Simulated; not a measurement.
Rh: several calculations on one system

## 1. Relaxation

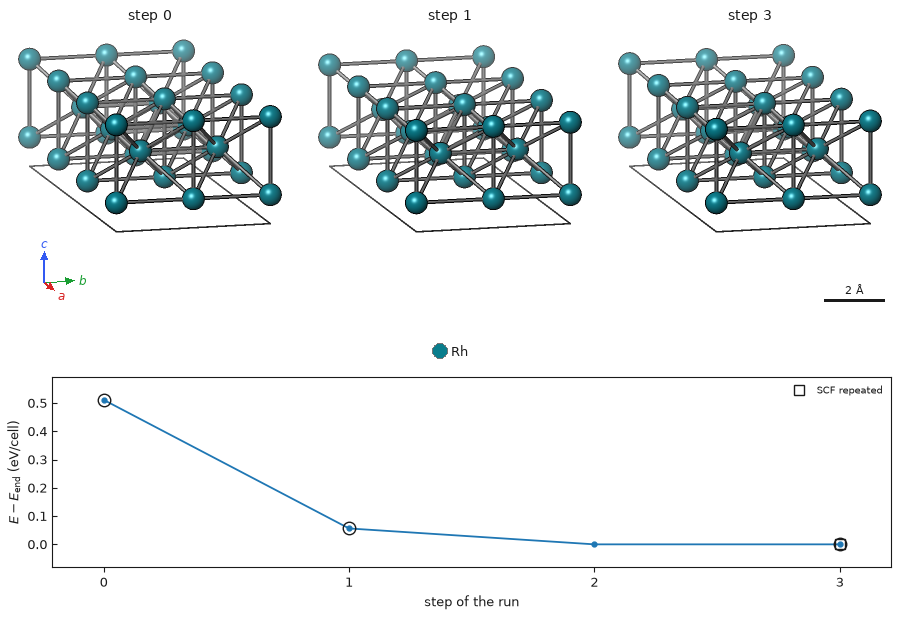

Frames of a constrained relaxation of a slab of composition Rh, marked on the history of the run. Style: ball-and-stick. Shown: the cell of the calculation, outlined in the plane, without the vacuum, slightly off an axis.

The run prepares the start of a later molecular dynamics calculation, from a guessed geometry. 6 atoms are held fixed.

Level of theory: DFT PBE, scalar-relativistic, plane waves, PAW. (plane-wave cutoff 420 eV; k-point mesh 1 × 2 × 1; occupations fermi dirac; smearing width 0.1 eV; no spin polarisation; atoms relaxed in a fixed cell; force threshold 0.08 eV/Å; at most 25 steps)

### Describe the path.

The largest moves, 0.15 Å, are those of Rh atoms. The lattice vectors keep their values. Among the contacts that change: Rh–Rh 2.687 → 2.534 Å, Rh–Rh 2.687 → 2.651 Å. Over 2 accepted moves (3 points after the start) the energy falls by 0.511 eV per cell of the calculation. The largest force component left free by the constraints goes from 1 to 0.021 eV/Å. 1 step only repeated the SCF at the same geometry. Cost: 25 s on 2 threads of Intel(R) Xeon(R) Platinum 8488C (Sapphire Rapids), on a shared host, peak memory 1.6 GiB. From step 0 to 1: Rh atoms move most (0.20 Å), energy −0.455 eV per cell of the calculation. From step 1 to 3: Rh atoms move most (0.04 Å), energy −56.3 meV per cell of the calculation.

Limits of the set-up: the k-point mesh may be coarse for a cell with partly filled bands; the program's low-accuracy preset was used.

## 2. Dynamics

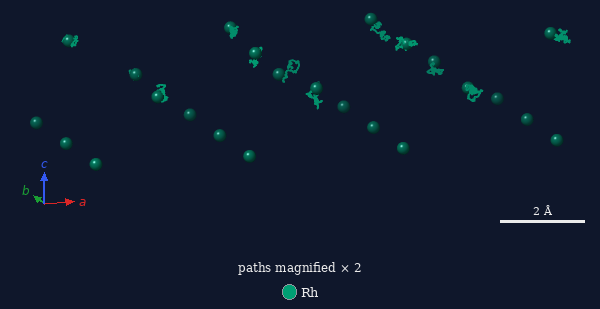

A Born-Oppenheimer molecular dynamics run of a slab of Rh(110) (18 atoms in the cell), 600 fs long. It starts from the last geometry of an earlier run, with fresh velocities. Lines trace each atom's path, in the colour of its element; spheres stand at the starting positions. The excursions are magnified 2 times. Fixed atoms have no trace. Seen slightly off an axis in the simulation cell, with the vacuum cut short.

Computed with DFT PBE, scalar-relativistic, plane waves, PAW. Run with plane-wave cutoff 420 eV; k-point mesh 1 × 2 × 1; Fermi-Dirac smearing 0.1 eV; low-accuracy preset; 6 atoms held fixed; Langevin thermostat (NVT); set temperature 1050 K; time step 3 fs; friction 0.5 per fs.

The input:
```yaml
accuracy: low
crystal:
  lattice:
    - [11.4, 0.0, 0.0]
    - [0.0, 5.374012, 0.0]
    - [0.0, 0.0, 13.687006]
  atoms:
    - { symbol: Rh, position: [0.0, 0.0, 0.073062] }
    - { symbol: Rh, position: [0.33333333, 0.0, 0.073062] }
    - { symbol: Rh, position: [0.66666667, 0.0, 0.073062] }
    - { symbol: Rh, position: [0.0, 0.5, 0.073062] }
    - { symbol: Rh, position: [0.33333333, 0.5, 0.073062] }
    - { symbol: Rh, position: [0.66666667, 0.5, 0.073062] }
    - { symbol: Rh, position: [0.1656636, 0.2444173, 0.16760646] }
    - { symbol: Rh, position: [0.51470065, 0.28054743, 0.16530325] }
    - { symbol: Rh, position: [0.84161267, 0.26600326, 0.15310565] }
    - { symbol: Rh, position: [0.18145989, 0.73383054, 0.17067435] }
    - { symbol: Rh, position: [0.49645381, 0.76907487, 0.15492823] }
    - { symbol: Rh, position: [0.83330043, 0.7701178, 0.16278505] }
    - { symbol: Rh, position: [-0.00961829, 0.03083305, 0.26089252] }
    - { symbol: Rh, position: [0.34650764, 0.00526123, 0.25506314] }
    - { symbol: Rh, position: [0.67706061, 0.02644995, 0.25563958] }
    - { symbol: Rh, position: [0.00869012, 0.52362385, 0.25330309] }
    - { symbol: Rh, position: [0.35837268, 0.51567266, 0.26229859] }
    - { symbol: Rh, position: [0.66888173, 0.55969051, 0.26087106] }
basis:
  ecutwfc: 420.0
kpoints:
  mp_grid: { grid: [1, 2, 1] }
hamiltonian:
  xc: pbe
scf:
  occupations: { method: fermi_dirac, width: 0.1 }
  lower_state_search: "off"
  max_iter: 73
md:
  timestep: 3
  n_steps: 200
  ensemble: nvt_langevin
  temperature: 1050.0
  initial_velocities: maxwell_boltzmann
  seed: 644056
  friction: 0.5
  constraints: [{ sites: [0, 1, 2, 3, 4, 5] }]
```

Command:
```bash
dft run input.yaml --threads 2 --pin off --max-ram 5120MiB --backend cpu --events-out ev --progress --plain --runs-dir out
```

### How do the atoms move?

Root-mean-square distances from the starting positions over the second half, with the common drift of all atoms taken out: Rh 0.16 Å. That is small against the typical shortest distance between atoms in the first frame, about 2.5 Å: the atoms vibrate about their sites and the arrangement holds. Over the second half the temperature averages 1038 K (spread ±244 K). The potential energy still changes at the end, so equilibrium isn't shown. The potential energy in the second half lies on average 19.0 meV per atom above the first frame. The friction is so strong that the slow modes are overdamped, and the motion no longer resembles free dynamics.

Limits of the set-up: the k-point mesh may be coarse for a cell with partly filled bands; the program's low-accuracy preset was used.

## 3. Energy conservation

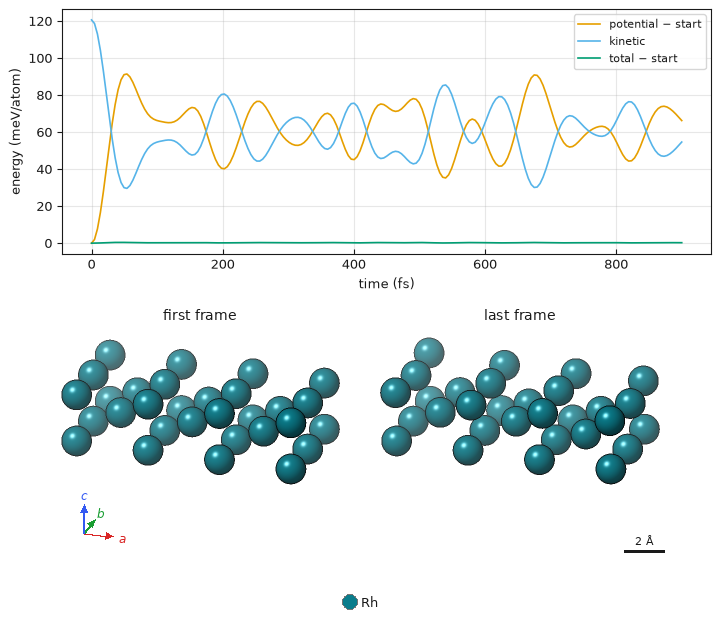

A Born-Oppenheimer molecular dynamics run of a slab of Rh(110) (18 atoms in the cell), 900 fs long. The picture is a spheres-only view of the simulation cell, with the vacuum cut short, seen from a free direction.

Level of theory: DFT PBE, scalar-relativistic, plane waves, PAW. Run with plane-wave cutoff 420 eV; k-point mesh 1 × 2 × 1; Fermi-Dirac smearing 0.1 eV; low-accuracy preset; 6 atoms held fixed; constant energy (NVE); velocities drawn for 1400 K; time step 4.5 fs.

Question: How well is the energy conserved, and can the run be trusted?

Answer: The total energy stays between 0 and 0.43 meV per atom of its start. A straight-line fit has a slope that amounts to +0.00076 meV per atom over 900 fs (under 0.1 % of the mean kinetic energy), its mean offset in the second half is 0.4 %, and the ripple about the line is 0.5 % of the kinetic energy's fluctuation. With a drift under 2 % and a ripple under 7 %, the integration is accurate. Over the second half the temperature averages 688 K (spread ±153 K). The first frame carries almost no forces, so kinetic energy first flows into potential energy: the temperature drops from 1400 to 344 K within 54 fs, and without a thermostat its mean stays below the start. The potential energy in the second half lies on average 61.6 meV per atom above the first frame.

Limits of the set-up: the k-point mesh may be coarse for a cell with partly filled bands; the program's low-accuracy preset was used.
